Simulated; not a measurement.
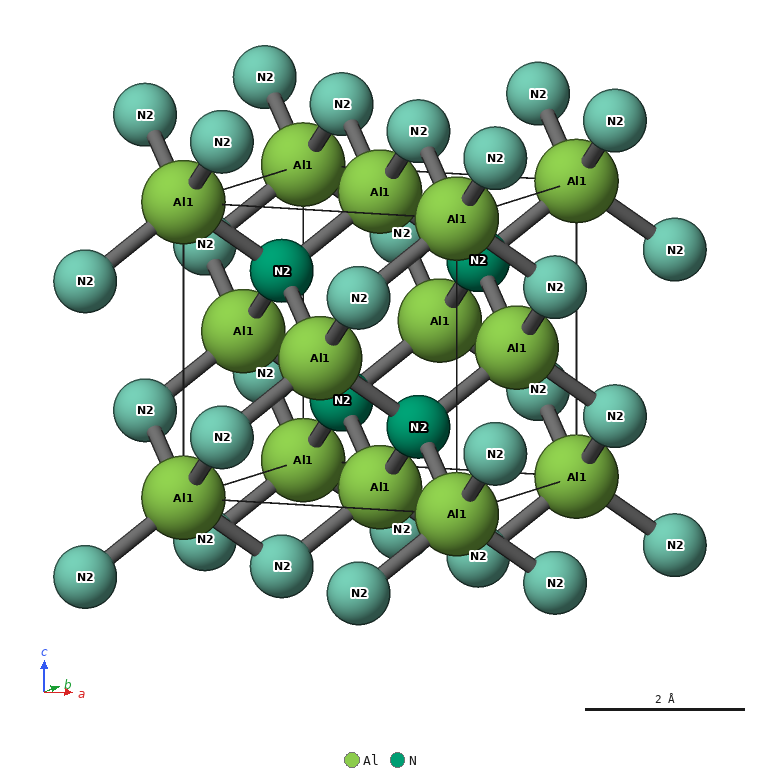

The structure as given in the input (ball-and-stick view of the cell 4 times as large as that of the calculation, set on its symmetry axes, seen slightly off an axis; neighbours outside the cell are drawn fainter; atoms are numbered from 1 in the order of the input). An atom can appear more than once, as a periodic image. Near neighbours in the periodic cell (some may lie outside the picture): Al has 4 N at 1.63 Å; N has 4 Al at 1.63 Å.

## What a change does: single-point calculation on AlN

System: AlN (F-43m, 2 atoms in the cell).
Method of the first run: DFT, PBEsol, all-electron LAPW, scalar-relativistic, no spin polarisation.

Its volume is 0.64 times that of the source entry. Text and figures count atoms from 1; the logs count them from 0 in places.

**Input file, the first run**
```yaml
crystal:
  lattice:
    - [0.0, 1.8862471766, 1.8862471766]
    - [1.8862471766, 0.0, 1.8862471766]
    - [1.8862471766, 1.8862471766, 0.0]
  atoms:
    - { symbol: Al, position: [0.0, 0.0, 0.0] }
    - { symbol: "N", position: [0.25, 0.25, 0.25] }
kpoints:
  mp_grid: { grid: [15, 15, 15] }
scf:
  occupations: { method: fermi_dirac, width: 0.08 }
hamiltonian:
  xc: pbesol
  pseudopotentials: { kind: all_electron, lapw: { basis_error: 0.001 } }
output:
  forces: true
  stress: true
  eigenvalues: true
  populations: true
```

Launched with:
```bash
dft run input.yaml --threads 1 --pin off --max-ram 2048MiB --backend cpu --events-out ev --progress --plain --runs-dir out
```

Hardware: 1 thread of Arm Neoverse V1, 112 GiB of memory available, shared host.

**Output, shortened to warnings, some set-up lines, iterations and results (the first run)**
```
Basis set: ecut = 516.6318869480461 eV, 339 PW (Γ), exchange–correlation at level 2
Symmetry: 24 space group operations
k-points: 120 of 3375 (time reversal used)
Initial density: superposition of atomic densities (chi_scale 0.1, normalization cell, long waves kept (reshape's long-wave potential 0.00 eV rms))
[...]
SCF iter   1: F=—  HF=-8082.256501 eV  |F-HF|=—  |Δ(HF+E_count)|=         —  Δρ=2.49e-1  dr2=7.63e0  ethr=4.24e-2  ⟨swp⟩=2.0  Hψ=10958  notcnv=0
SCF iter   2: F=—  HF=-8078.767220 eV  |F-HF|=—  |Δ(HF+E_count)|=    3.49e0  Δρ=4.05e-2  dr2=6.80e-2  ethr=3.76e-4  ⟨swp⟩=2.0  Hψ=8261  notcnv=0
SCF iter   3: F=—  HF=-8078.667004 eV  |F-HF|=—  |Δ(HF+E_count)|=         —  Δρ=1.90e-2  dr2=2.76e-2  ethr=3.76e-4  ⟨swp⟩=3.0  Hψ=4771  notcnv=0
SCF iter   4: F=—  HF=-8078.661085 eV  |F-HF|=—  |Δ(HF+E_count)|=   5.92e-3  Δρ=9.02e-4  dr2=4.61e-5  ethr=1.53e-4  ⟨swp⟩=2.0  Hψ=3861  notcnv=0
SCF iter   5: F=—  HF=-8078.661062 eV  |F-HF|=—  |Δ(HF+E_count)|=   2.27e-5  Δρ=2.28e-4  dr2=3.20e-6  ethr=2.56e-7  ⟨swp⟩=3.0  Hψ=4187  notcnv=0
SCF iter   6: F=—  HF=-8078.661062 eV  |F-HF|=—  |Δ(HF+E_count)|=   3.38e-7  Δρ=6.57e-5  dr2=1.84e-7  ethr=1.78e-8  ⟨swp⟩=2.4  Hψ=3880  notcnv=0
SCF iter   7: F=-8078.661062 eV  HF=-8078.661062 eV  |F-HF|=5.69e-9  |Δ(HF+E_count)|=   1.88e-7  Δρ=9.16e-6  dr2=4.02e-9  ethr=1.02e-9  ⟨swp⟩=2.9  Hψ=4080  notcnv=0
SCF 1 converged in 7 iterations: F = -8078.661062 eV  dr2 = 4.02e-9
SCF converged after 7 iterations
Free energy (F): -8078.661062 eV
Harris-Foulkes:  -8078.661062 eV  (|F-HF|=5.69e-9)
Internal energy: -8078.661062 eV  (E = F + TS)
E sigma→0 (E₀):  -8078.661062 eV
Fermi energy:    16.574995 eV
--- Per-component energies (eV) ---
  E_band       = -1076.653553
  E_kinetic    = 8137.659630
  E_xc         = -688.258407
  E_electrostatic = -15528.062286  (all electrons and nuclei)
  E_smearing   = -0.000000  (= −TS)
  E_closure    = 0.000000  (closes the sum)
  E_atoms      = -8066.480992  (free atoms, spherical and without spin; not in F)
  Σ components = -8078.661062   (vs F -8078.661062, Δ=0.00e0)
  Basis errors (estimates in eV, not in F): energy 5.2e-4 per atom: plane waves 4.7e-4 (2.9e-4 summed), levels above the bands 2.6e-90, relativity 2.3e-8, radial functions 4.5e-5, core shells 4.5e-10; eigenvalues (radial functions only) 6.1e-6; not estimated: angular momenta, meshes, grids; target …
--- Forces (eV/Å), atoms counted from 1 ---
  atom   1  Al     0.00000000    -0.00000000    -0.00000000
  atom   2  N     -0.00000000     0.00000000    -0.00000000
  max |Σ_I F_I| component: 1.11e-16 eV/Å
--- Stress (GPa, compression-positive) ---
      208.317330      -0.000000      -0.000000
       -0.000000     208.317330       0.000000
       -0.000000       0.000000     208.317330
  P = ⅓ Tr σ = 208.3173 GPa (2083.173 kbar)
--- Löwdin populations: 2 sites ---
  site symbol       q [e]
     0     Al     11.8143
     1      N      8.1140
  spilling = 0.003586 (of n_electrons = 20.000000)
```

For the second run the input was changed thus:
```diff
+  convergence: { dr2_threshold: 0.0001 }
-  xc: pbesol
+  xc: revpbe
```

How does the second run compare with the first run?

The total energies belong to different methods, so their difference says nothing on which is more stable or more accurate. The gap on the mesh goes from 3.33 to 3.50 eV. The pressure goes from 208.32 to 221.50 GPa. The functional changes from PBEsol to revPBE. Along LDA, PBEsol, PBE and RPBE the binding weakens and the preferred volume grows, so the same cell is under more pressure with the later ones. The SCF takes 5 iterations against 7.

**Output, shortened to warnings, some set-up lines, iterations and results (the second run)**
```
Warning: scf.convergence.dr2_threshold = 1e-4 eV is looser than this run's default, which is 1e-7 eV or tighter. The error in the forces grows as the threshold's square root, so leave the key out unless less accurate forces are enough
Warning: output.stress: scf.convergence.dr2_threshold = 1e-4 eV is looser than the 1e-7 eV advised for a printed stress on datasets or a basis made for the crystal, by an estimate of what a threshold leaves in their stress. Set scf.convergence.dr2_threshold to 1e-7 eV or tighter
Basis set: ecut = 516.978441967784 eV, 339 PW (Γ), exchange–correlation at level 2
Symmetry: 24 space group operations
k-points: 120 of 3375 (time reversal used)
Initial density: superposition of atomic densities (chi_scale 0.1, normalization cell, long waves kept (reshape's long-wave potential 0.00 eV rms))
[...]
SCF iter   1: F=—  HF=-8103.203569 eV  |F-HF|=—  |Δ(HF+E_count)|=         —  Δρ=2.51e-1  dr2=7.72e0  ethr=4.29e-2  ⟨swp⟩=2.0  Hψ=10926  notcnv=0
SCF iter   2: F=—  HF=-8099.724519 eV  |F-HF|=—  |Δ(HF+E_count)|=    3.48e0  Δρ=3.89e-2  dr2=5.83e-2  ethr=3.22e-4  ⟨swp⟩=2.0  Hψ=8254  notcnv=0
SCF iter   3: F=—  HF=-8099.655782 eV  |F-HF|=—  |Δ(HF+E_count)|=         —  Δρ=1.95e-2  dr2=2.93e-2  ethr=3.22e-4  ⟨swp⟩=3.0  Hψ=4752  notcnv=0
SCF iter   4: F=—  HF=-8099.659618 eV  |F-HF|=—  |Δ(HF+E_count)|=   3.84e-3  Δρ=1.29e-3  dr2=1.28e-4  ethr=1.63e-4  ⟨swp⟩=2.0  Hψ=4322  notcnv=0
SCF iter   5: F=-8099.659666 eV  HF=-8099.659660 eV  |F-HF|=5.63e-6  |Δ(HF+E_count)|=   4.16e-5  Δρ=2.70e-4  dr2=3.45e-6  ethr=7.12e-7  ⟨swp⟩=3.0  Hψ=4204  notcnv=0
SCF 1 converged in 5 iterations: F = -8099.659666 eV  dr2 = 3.45e-6
SCF converged after 5 iterations
Free energy (F): -8099.659666 eV
Harris-Foulkes:  -8099.659660 eV  (|F-HF|=5.63e-6)
Internal energy: -8099.659666 eV  (E = F + TS)
E sigma→0 (E₀):  -8099.659666 eV
Fermi energy:    16.839537 eV
--- Per-component energies (eV) ---
  E_band       = -1079.464545
  E_kinetic    = 8164.331278
  E_xc         = -710.554788
  E_electrostatic = -15553.436155  (all electrons and nuclei)
  E_smearing   = -0.000000  (= −TS)
  E_closure    = 0.000000  (closes the sum)
  E_atoms      = -8089.323267  (free atoms, spherical and without spin; not in F)
  Σ components = -8099.659666   (vs F -8099.659666, Δ=0.00e0)
  Basis errors (estimates in eV, not in F): energy 5.3e-4 per atom: plane waves 4.8e-4 (3.0e-4 summed), levels above the bands 4.4e-91, relativity 1.9e-8, radial functions 4.9e-5, core shells 4.2e-10; eigenvalues (radial functions only) 6.3e-6; not estimated: angular momenta, meshes, grids; target …
--- Forces (eV/Å), atoms counted from 1 ---
  atom   1  Al     0.00000000    -0.00000000     0.00000000
  atom   2  N     -0.00000000     0.00000000    -0.00000000
  max |Σ_I F_I| component: 1.85e-16 eV/Å
--- Stress (GPa, compression-positive) ---
      221.502193       0.000000      -0.000000
        0.000000     221.502193       0.000000
       -0.000000       0.000000     221.502193
  P = ⅓ Tr σ = 221.5022 GPa (2215.022 kbar)
--- Löwdin populations: 2 sites ---
  site symbol       q [e]
     0     Al     11.7879
     1      N      8.1418
  spilling = 0.003516 (of n_electrons = 20.000000)
```

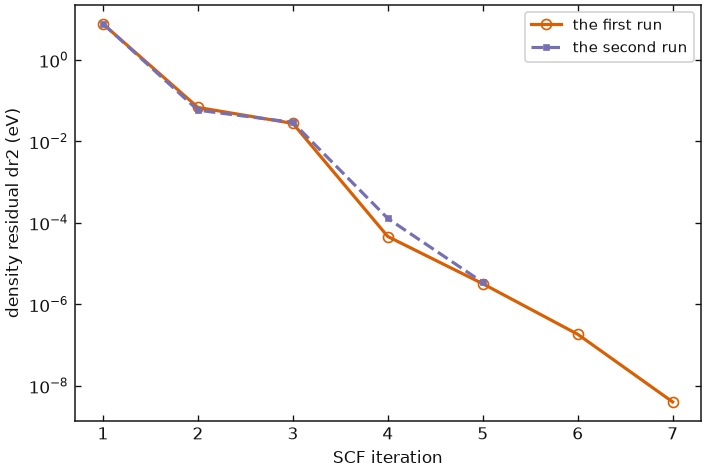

Convergence of the two runs: density residual dr2 against the SCF iteration. The first run takes 7 iterations in all, and the second run takes 5.

**The two runs side by side**

| quantity | the first run | the second run |
| --- | --- | --- |
| outcome | converged | converged |
| free energy per atom (eV) | −4039.3305 | −4049.8298 |
| gap on the mesh (eV) | 3.33 | 3.50 |
| pressure (GPa) | 208.32 | 221.50 |
| largest force (eV/Å) | 0.000 | 0.000 |
| SCF iterations | 7 | 5 |
| irreducible k-points | 120 | 120 |
| plane waves at Γ | 339 | 339 |
| wall time (shared host) | 29 s | 25 s |

For the first run: The cell is under a pressure of 208 GPa at this level, so it is not at its volume of zero pressure. For the second run: These settings are looser than, or depart from, a standard set-up, so the numbers are not reference values for this system. Warnings: the SCF threshold is loose for the printed forces; the SCF threshold is looser than advised for the printed stress. The mesh needn't hold the band edges, so the true gap of this method can differ.
